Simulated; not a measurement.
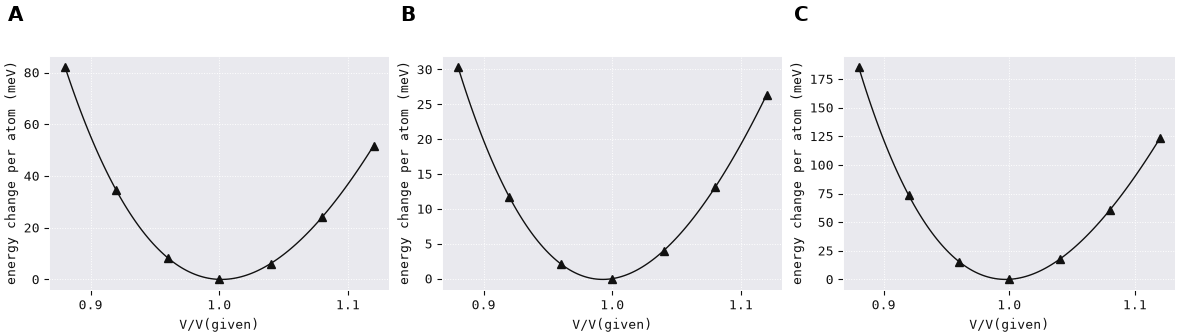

Each panel shows the energy change per atom against V/V(given) for one of these solids: Pt, Fd-3m (No. 227), 22.5 Å³/atom; Si, Im-3m (No. 229), 14.1 Å³/atom; Sr, P6/mmm (No. 191), 48.8 Å³/atom.

Computed with an electronic-structure code: plane-wave DFT, scalar-relativistic PAW made under PBE with cores redone for the functional, no dispersion; the given relaxed cell is scaled uniformly, energy at zero smearing counts from the unscaled cell, pressure at the given Fermi-Dirac smearing is positive in compression. Level: LDA, no spin polarisation.

Question: Which panel belongs to which solid?

Answer: A is Si (energy change per atom from 0.00 meV to 82.32 meV, V0 14.12 Å³/atom, B0 102 GPa); B is Sr (energy change per atom from 0.00 meV to 30.42 meV, V0 48.43 Å³/atom, B0 12.9 GPa); C is Pt (energy change per atom from 0 meV to 186 meV, V0 22.47 Å³/atom, B0 148 GPa).

Run times: 21 timed runs behind this took 0.52 to 4.9 s of wall time each (median 1.8 s), on 2 threads of Arm Neoverse V2 (where recorded). Some hosts were shared with other jobs. The program was a development build.
